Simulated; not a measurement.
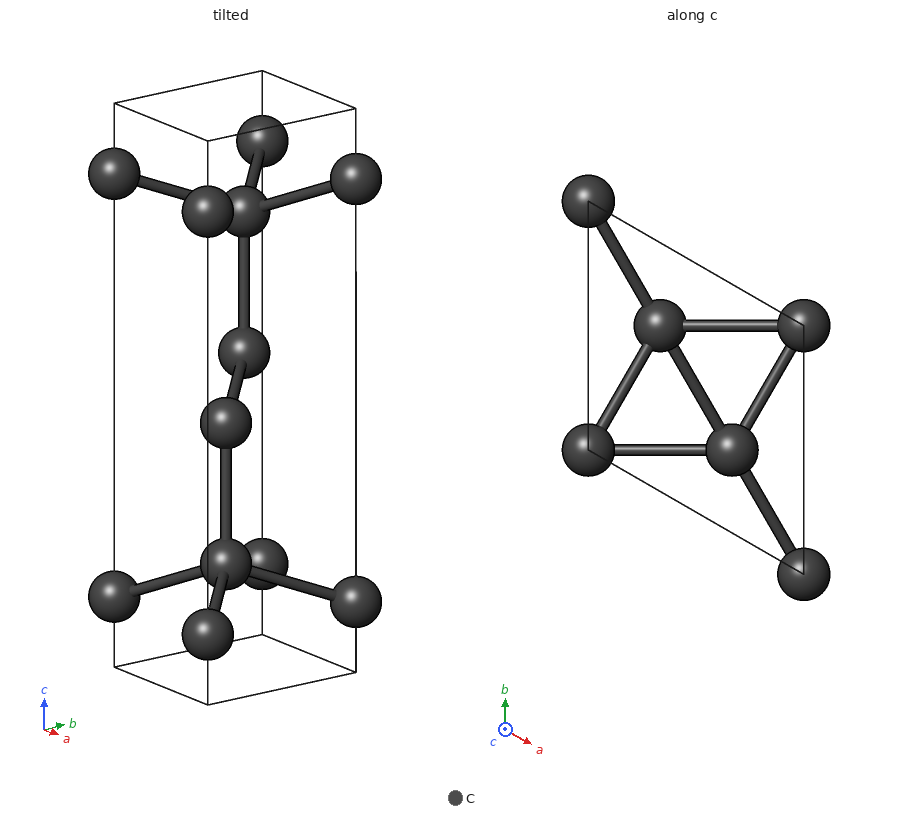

The image is a ball-and-stick drawing of a crystal, viewed slightly off an axis and along the c axis. One conventional unit cell is framed, with atoms on its boundary repeated.

C, space group R-3m (No. 166), a = 2.618 Å, b = 2.618 Å, c = 6.145 Å, α = 90.00°, β = 90.00°, γ = 120.00°. Provenance: a structure type filled with this element by a generator (whether the element takes this form wasn't checked). The cell was then strained or its atoms displaced on purpose. An electronic-structure calculation with the program was run on it.

This one geometry was computed with an electronic-structure code (DFT, plane waves, PAW) at three levels of theory: HSE06, PBE and r2SCAN. It was relaxed with r2SCAN and then strained.

Q: Which level gives the highest pressure at this volume, and what does that say about its equilibrium volume?

A: Highest: PBE (-24.1 GPa), which points to the largest equilibrium volume. Lowest, with the smallest volume: HSE06 (-34.1 GPa). Levels within 0.5 GPa of each other can't be told apart.

Q: How does the band gap change with the level of theory?

A: PBE: a gap of 3.90 eV, indirect; r2SCAN: a gap of 4.09 eV, indirect; HSE06: a gap of 5.01 eV, indirect.

Q: Collect the results in a table.

A:
| level | cutoff (eV) | k-mesh of the run's cell | gap (eV) | pressure (GPa) |
| --- | --- | --- | --- | --- |
| HSE06 | 420 | 8×8×8 | 5.01 | -34.1 |
| PBE | 420 | 12×12×12 | 3.90 | -24.1 |
| r2SCAN | 500 | 12×12×12 | 4.09 | -28.5 |

Gaps are taken on the k-mesh, the band path or extra points of each run.

Wall-clock times with 2 atoms in the input: PBE single point, 0.66 s; r2SCAN single point, 1.1 s; HSE06 single point, 9 s. They ran on 4 threads of Arm Neoverse V1. Launch command: `dft run input.yaml --threads 4 --pin off --max-ram 4608MiB --backend cpu --events-out ev --progress --plain --runs-dir out`. This isn't a like-for-like benchmark. The hosts were shared, and the program was a development build.
